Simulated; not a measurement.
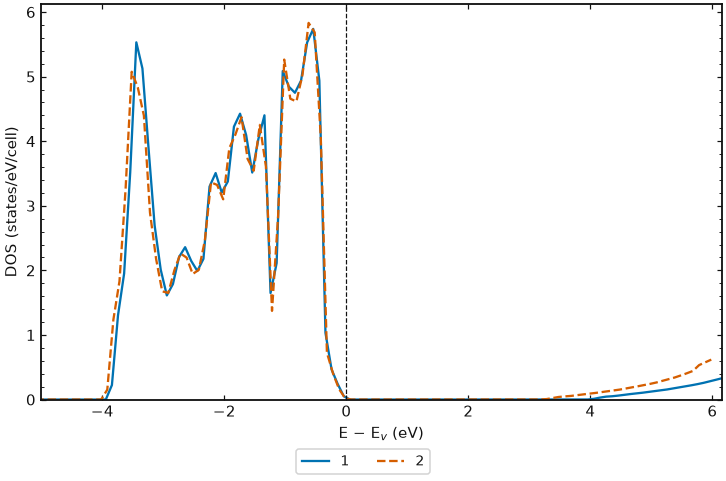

Total densities of states of MgO, space group P6_3/mmc, 4 atoms in the cell, by two methods on the same cell. Each is counted from its own valence-band top.

Which curve is which? The methods: r2SCAN, LDA.

Answer. 1 is r2SCAN; 2 is LDA. r2SCAN gives a gap of 3.91 eV and LDA gives a gap of 3.16 eV.

Settings. r2SCAN: DFT r2SCAN, scalar-relativistic, plane waves, PAW, no spin polarisation, 9×9×6 k mesh, 500 eV cutoff. LDA: DFT LDA, scalar-relativistic, plane waves, PAW, no spin polarisation, 9×9×6 k mesh, 420 eV cutoff, Gaussian smearing of 0.02 eV.

Of two timed runs behind this, the shorter took 42 s of wall time and the longer 50 s, on one thread of Intel Xeon Platinum 8488C (Sapphire Rapids). Shared hosts; development build.
